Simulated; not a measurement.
Single-point calculation, with input and output: TiO (part 1 of 2)

The run: single-point calculation of TiO (C2/m, 8 atoms in the cell). Method and program: DFT PBE+U, scalar-relativistic, plane waves, PAW, Ueff = 3 eV on Ti d, spin-polarised.

The structure was built on a prototype by a generator; it need not be a known phase. It belongs to a series of runs on one base structure; here: antiferromagnetic, doubled cell, propagation vector (0, 0, 1/2). Figures and captions count atoms from 1; the log counts them from 0 in places.

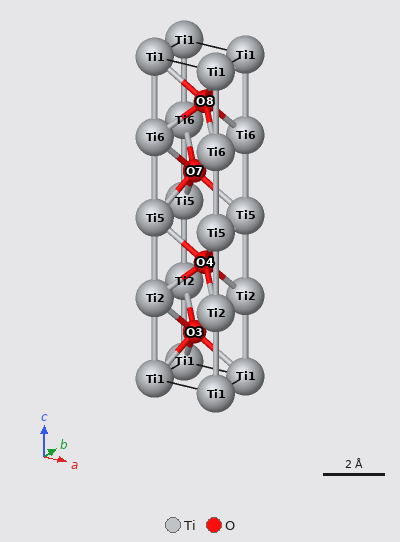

Figure 1. The input geometry (ball-and-stick view of the cell of the calculation, seen slightly off an axis; atoms are numbered from 1 in the order of the input). An atom can appear more than once, as a periodic image. Near neighbours in the periodic cell (some may lie outside the picture): Ti has 6 O at 2.22 to 2.27 Å and 2 Ti at 2.73 Å; O has 6 Ti at 2.22 to 2.27 Å.

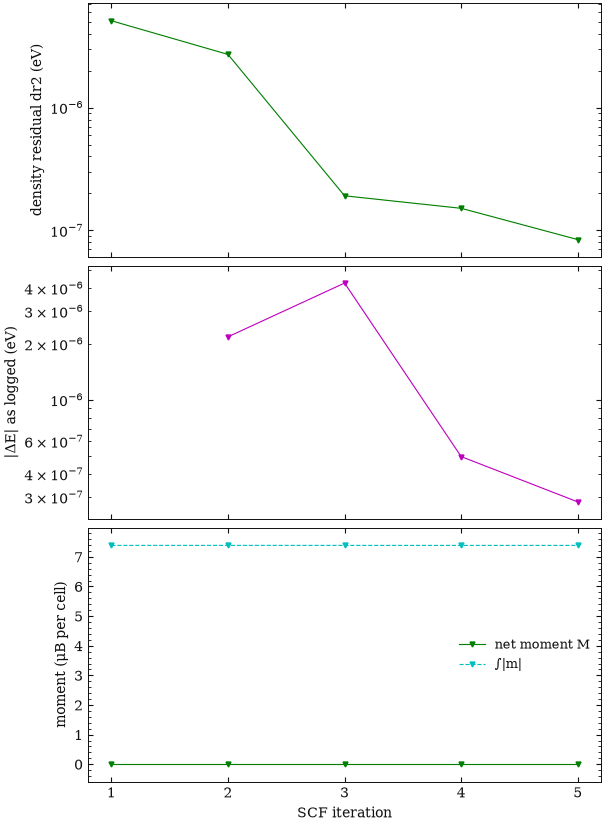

Figure 2. Convergence of the self-consistent field: density residual dr2, size of the energy change and magnetic moment against the SCF iteration. The residual falls at every step. The net moment stays at 0.0 μB per cell.

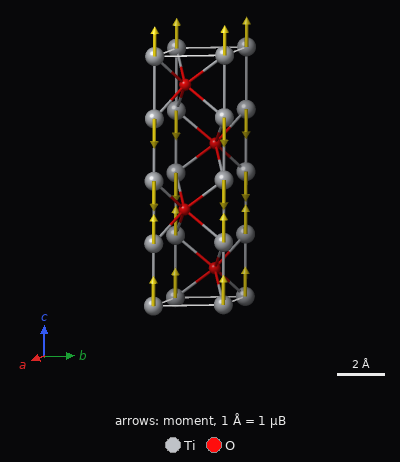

Figure 3. Magnetic moments of the sites as yellow arrows (ball-and-stick view of the cell of the calculation, seen slightly off an axis); small moments hardly show. The run is collinear, so the axis drawn is arbitrary. Site moments: Ti5 (−1.33 μB); Ti1 (1.33 μB); Ti6 (−1.31 μB); Ti2 (1.31 μB). They are counted near the atoms and needn't add up to the moment of the cell. Atoms are counted from 1 in the order of the input.

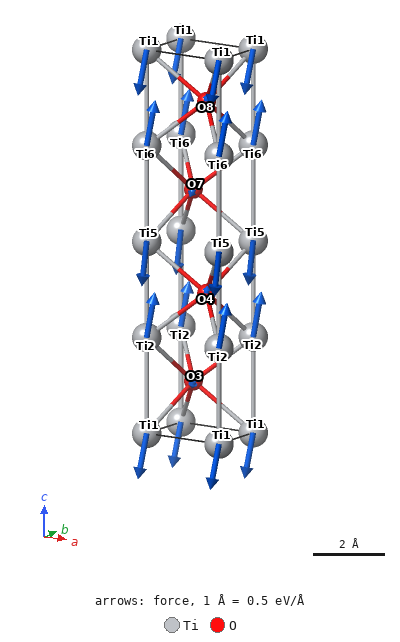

Figure 4. Forces on the atoms as blue arrows (ball-and-stick view of the cell of the calculation, seen slightly off an axis; atoms are numbered from 1 in the order of the input). The largest act on all 4 Ti atoms (0.67 eV/Å). The geometry is not a stationary point of this energy.

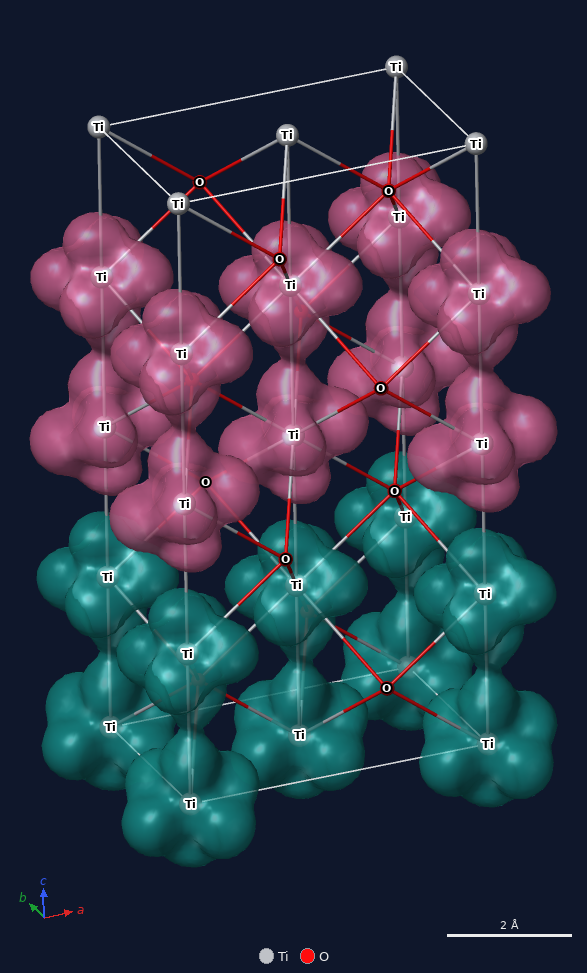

Figure 5. Isosurfaces of the spin density at +0.1 (teal) and −0.1 e/Å³ (pink), seen at an oblique angle. Sticks mark near contacts. The outline is the cell set on symmetry axes of the magnetic structure. The cell of the calculation (8 atoms) carries 0.0 μB net. The fields are those of the smooth PAW valence density.

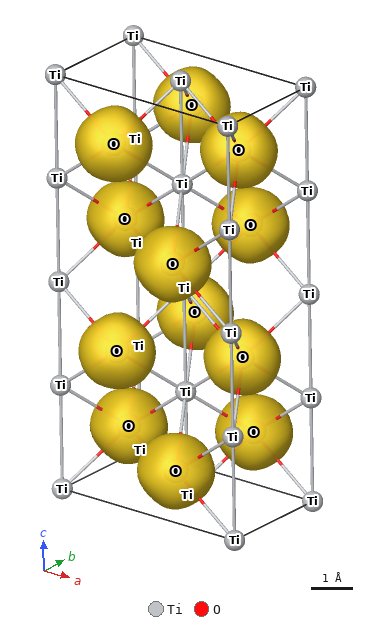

Figure 6. Isosurface of the electron localisation function at 0.6 (yellow), seen at an oblique angle. Core shells and regions of very low density are left out. Sticks mark near contacts. The outline is the cell set on symmetry axes of the magnetic structure. Values along some short contacts: Ti–O (2.22 Å): the ELF is about 0.10 at the midpoint, which marks ionic bonding with no shared pair. Ti–Ti (2.73 Å): the ELF is about 0.20 at the midpoint.

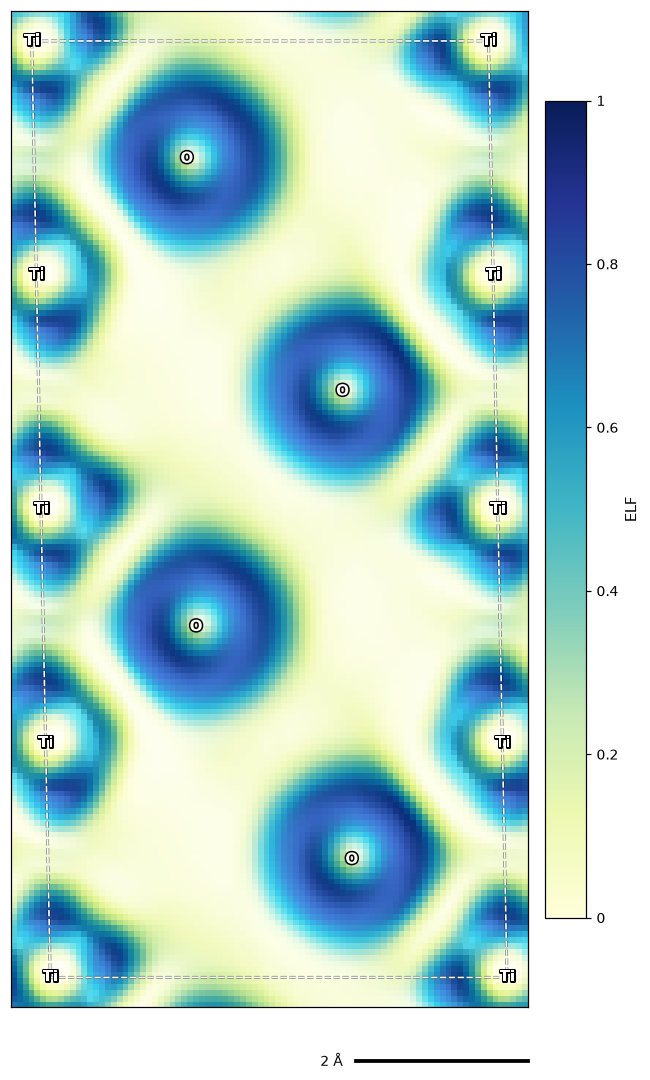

Figure 7. ELF on the (010) plane of the conventional cell of the magnetic structure. Atoms in the plane: Ti and O. Ti–O (2.22 Å): the ELF is about 0.10 at the midpoint, which marks ionic bonding with no shared pair. Ti–Ti (2.73 Å): the ELF is about 0.20 at the midpoint. The strong features right at Ti lie inside the PAW spheres (semicore, d or f shells) and say nothing about bonding.

The input that produced these results follows, with the program's output.

Input file
```yaml
crystal:
  lattice:
    - [3.0812444378, -0.0171005794, -0.0295050961]
    - [-1.5554318411, 2.6940868808, 3.778e-07]
    - [-0.0817003364, -0.0471712426, 10.9088877482]
  atoms:
    - { symbol: Ti, position: [0.0, 0.0, 0.0], spin: 2.0 }
    - { symbol: Ti, position: [1.0, 0.0, 0.25], spin: 2.0 }
    - { symbol: O, position: [0.3307714455, 0.6653857227, 0.1257550797] }
    - { symbol: O, position: [0.6692285545, 0.3346142772, 0.3742449203] }
    - { symbol: Ti, position: [0.0, 0.0, 0.5], spin: -2.0 }
    - { symbol: Ti, position: [1.0, 0.0, 0.75], spin: -2.0 }
    - { symbol: O, position: [0.3307714455, 0.6653857227, 0.6257550797] }
    - { symbol: O, position: [0.6692285545, 0.3346142772, 0.8742449203] }
basis:
  ecutwfc: 420
  ecutrho_ratio: 4
kpoints:
  mp_grid: { grid: [10, 10, 3] }
hamiltonian:
  xc: pbe
  hubbard: { sites: [{ species: Ti, l: d, u_eff: 3.0 }] }
scf:
  occupations: { method: gaussian, width: 0.05 }
  lower_state_search: "off"
output:
  forces: true
  stress: true
  eigenvalues: true
  populations: true
  hubbard: { sites: [{ species: Ti, l: d }] }
  write_density: true
  write_potential: true
  elf: true
  volumetric_format: npy
magnetization:
  spin_polarized: true
checkpoint:
  read: start.run
  write: ck
  compress: false
  write_wavefunctions: false
  write_every: 100000
```

Run as:
```bash
dft run input.yaml --threads 2 --pin off --max-ram 2662MiB --backend cpu --events-out ev --progress --plain --runs-dir out
```

What the program printed
```
checkpoint.read: the saved state is not known to keep all of this run's symmetry; the run is made under 1 of its 2 symmetry operations, on 152 k-points of its mesh in the place of 86
Ti: projections on atomic orbitals take those of the free atom [Ne] 3s2 3p6 3d2 4s2, of charge +0.00 (hamiltonian.pseudopotentials.projection_atoms); the dataset's partial waves leave at most 4.1e-7 of an orbital's norm unspanned inside its sphere
O: projections on atomic orbitals take those of the free atom [He] 2s2 2p4, of charge +0.00 (hamiltonian.pseudopotentials.projection_atoms); the dataset's partial waves leave at most 1.9e-8 of an orbital's norm unspanned inside its sphere
Engine: dft, aarch64-unknown-linux-gnu
Pseudopotentials: kind: paw
Pseudopotential: Ti, paw, valence charge 12, recommended cutoff 420 eV (normal), Ti.paw
Pseudopotential: O, paw, valence charge 6, recommended cutoff 420 eV (normal), O.paw
Functional definition: PBE
  parameter kappa = 0.804
  parameter beta = 0.06672455060314922
  exchange = pbe_x(kappa = kappa, mu = beta*pi^2/3)
  correlation = pbe_c(beta = beta)
Crystal: 8 atoms, lattice volume = 90.257 Å³
Basis set: ecut = 420 eV, 1743 PW (Γ), exchange–correlation on 48×48×150 points (8 copies of the dense FFT grid, shifted against one another)
Bands: 48, of which v1, the nominal top of the filled ones, is band 36 counted from 1 (35 counted from 0)
Symmetry: 1 space group operations
k-points: 152 of 300 (time reversal used)
Non-local potential: Ti, projectors of the file, l = 0: 3, l = 1: 2, l = 2: 3, l = 3: 1
Non-local potential: O, projectors of the file, l = 0: 2, l = 1: 2, l = 2: 1
PAW form: soft (Blöchl's): semilocal exchange-correlation on the pseudo side does not see the compensation charge
PAW one-centre angular grid: Ti, 590 points (default); XC on 64 Gauss nodes
PAW one-centre angular grid: O, 110 points (default); XC on 64 Gauss nodes
Initial density: read from a saved state, or passed on in memory by an earlier SCF of this step, an earlier step, the calling program or the single point that the run made first
Stability of the state it starts from, as read at its close in the collinear treatment: could not be told (lowest Ritz value 0.12 of the free energy's curvature over one without interaction, by its minimisation under no symmetry); nothing settles its magnetic order
Starting moments: Σ|m| = 8 μB on 4 of 8 sites; this step starts from the density that it was given
Initial wavefunctions: pseudopotential atomic-orbital guess
Functional: x = pbe(κ = 0.804, μ = 0.2195149727645171), c = pbe(β = 0.06672455060314922)
iter 1 solved again at ethr=4.81e-9 eV; its pass at ethr=3.10e-3 eV (dr2=3.46e-6 eV) is discarded
```

Timing: the PBE+U single point behind this (8 atoms in its input) needed 77 s on 2 threads of Arm Neoverse V2, with a peak memory of 1.3 GiB. The host was shared with other jobs. The program was a development build.
